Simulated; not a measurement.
System: CdI₂, space group R-3m (No. 166) (cell built by us, not taken from a database).

Input of the run:
```
crystal:
  lattice:
    - [2.1655315591, 1.2502702286, 7.8365499943]
    - [-2.1655315591, 1.2502702286, 7.8365499943]
    - [0.0, -2.5005404572, 7.8365499943]
  atoms:
    - { symbol: Cd, position: [0.0, 0.0, 0.0] }
    - { symbol: I, position: [0.7397349691, 0.7397349691, 0.7397349691] }
    - { symbol: I, position: [0.2602650309, 0.2602650309, 0.2602650309] }
basis:
  ecutwfc: 420
kpoints:
  mp_grid: { grid: [6, 6, 6] }
hamiltonian:
  xc: pbe
scf:
  occupations: { method: fixed }
output:
  eigenvalues: true
phonons:
  method: dfpt
  dielectric: true
  rigid_motions: translations
  eigenvectors: true
  qmesh: [2, 2, 2]
  temperatures: { t_max: 1000, t_step: 100 }
  qpath:
    path:
      - [[0.0, 0.0, 0.0], [0.5, 0.5, 0.5], [0.81636392, 0.18363608, 0.5]]
      - [[0.5, -0.18363608, 0.18363608], [0.5, 0.0, 0.0], [0.0, 0.0, 0.0], [0.34181804, -0.34181804, 0.0]]
      - [[0.65818196, 0.0, 0.34181804], [0.5, 0.0, 0.5], [0.0, 0.0, 0.0]]
    npoints: 8
```

Run as:
```bash
dft run input.yaml --threads 1 --pin off --max-ram 2560MiB --backend cpu --events-out ev --progress --plain --runs-dir out
```

Calculation: harmonic phonon frequencies at the irreducible points of a q mesh with atoms at rest in the given cell, q in fractions of the reciprocal cell vectors, no long-range term at q = 0, imaginary frequencies are negative, the first points where there are many; plane waves with PAW datasets. Level: PBE, no spin polarisation.

- wave cutoff: 420 eV
- k mesh: 6×6×6
- occupations: fixed
- pressure: 0 GPa
- phonon method: linear response
- q mesh: 2×2×2

What does the calculation give for the phonon frequencies at several wave vectors (in fractions of the reciprocal vectors of the given cell)?

No frequency is imaginary, so the structure is stable to these displacements at the wave vectors computed. The highest mode among the wave vectors computed lies at 138.3 cm⁻¹, at (−0.5 −0.5 −0.5) (at the zone centre itself the field of polar modes is left out).

| at | frequency (cm⁻¹) |
| --- | --- |
| (0 0 0) | 0.0 |
| (0 0 0) | 0.0 |
| (0 0 0) | 0.0 |
| (0 0 0) | 45.0 |
| (0 0 0) | 45.0 |
| (0 0 0) | 74.4 |
| (0 0 0) | 74.4 |
| (0 0 0) | 98.5 |
| (0 0 0) | 129.6 |
| (0 0 −0.5) | 35.5 |
| (0 0 −0.5) | 40.7 |
| (0 0 −0.5) | 44.9 |
| (0 0 −0.5) | 63.0 |
| (0 0 −0.5) | 68.7 |
| (0 0 −0.5) | 84.8 |
| (0 0 −0.5) | 96.9 |
| (0 0 −0.5) | 97.6 |
| (0 0 −0.5) | 122.3 |
| (0 −0.5 −0.5) | 35.3 |
| (0 −0.5 −0.5) | 40.8 |
| (0 −0.5 −0.5) | 44.5 |
| (0 −0.5 −0.5) | 63.6 |
| (0 −0.5 −0.5) | 67.5 |
| (0 −0.5 −0.5) | 84.9 |
| (0 −0.5 −0.5) | 96.9 |
| (0 −0.5 −0.5) | 97.8 |
| (0 −0.5 −0.5) | 124.0 |
| (−0.5 −0.5 −0.5) | 3.0 |
| (−0.5 −0.5 −0.5) | 3.0 |
| (−0.5 −0.5 −0.5) | 8.3 |
| (−0.5 −0.5 −0.5) | 45.1 |
| (−0.5 −0.5 −0.5) | 45.1 |
| (−0.5 −0.5 −0.5) | 74.3 |
| (−0.5 −0.5 −0.5) | 74.3 |
| (−0.5 −0.5 −0.5) | 98.1 |
| (−0.5 −0.5 −0.5) | 138.3 |

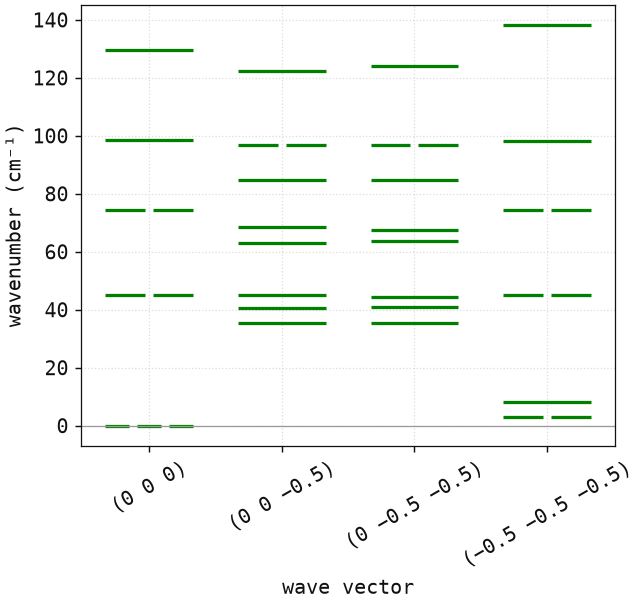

Imaginary frequencies are drawn as negative.

Note: field response not converged on the k mesh; vibrations at or below zero.

Run time: the PBE phonon run behind this took 15 min (wall time) on one thread of Intel Xeon Platinum 8488C (Sapphire Rapids), with a peak memory of 1.7 GiB. The host was shared, and the program was a development build.
